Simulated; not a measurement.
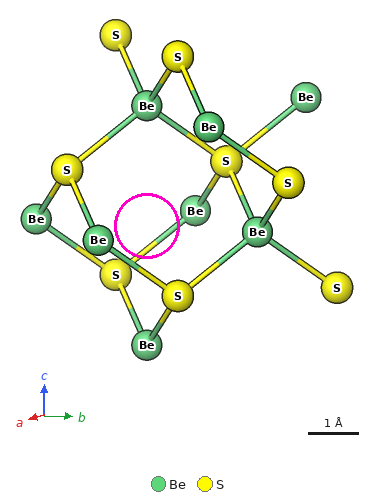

Perfect BeS. Style: ball-and-stick. Shown: the atoms within 3.8 Å of one point, slightly off an axis.

The calculation used DFT, PBEsol, PAW, plane waves. (plane-wave cutoff 420 eV; k-point mesh 1 × 1 × 1; mesh shifted by (0.25, 0.25, 0.25); no spin polarisation) Fermi-Dirac smearing of 0.01 eV. The axes drawn are those of the host's conventional cell.

An extra silicon atom is put between the host's atoms (an interstitial) at the ringed place, in charge state 0. The supercell has 64 sites, and the atoms are relaxed at the host's cell.

**How do the neighbours respond?**

The Si atom starts with 4 S at 2.09 to 2.10 Å, 6 Be at 2.42 Å around its place and ends with 2 Be at 2.03 to 2.14 Å, 1 S at 2.06 Å. Of the host's atoms, a sulfur atom moves furthest from its site, by 1.11 Å. The Si atom itself moves about 1.59 Å from where it was put, the exact value depending on how a shift of the host is counted.

The relaxed defect, seen from the same direction:

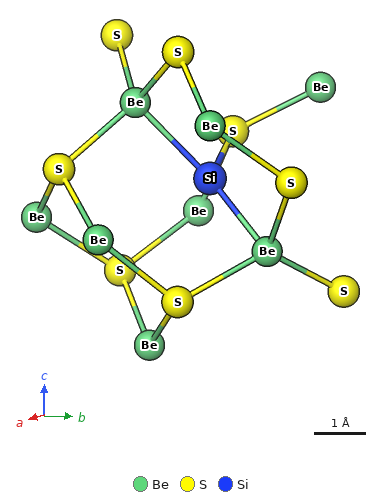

Cost: the PBEsol relaxation behind this (65 atoms in its input) took 96 s of wall time on 8 threads of Intel Xeon Platinum 8259CL. The command was `dft run in.yaml --threads 8 --pin off --max-ram 13300MiB --runs-dir r --events-out ev --progress --plain`. The machine was shared, so the time is rough. The program was a development build.
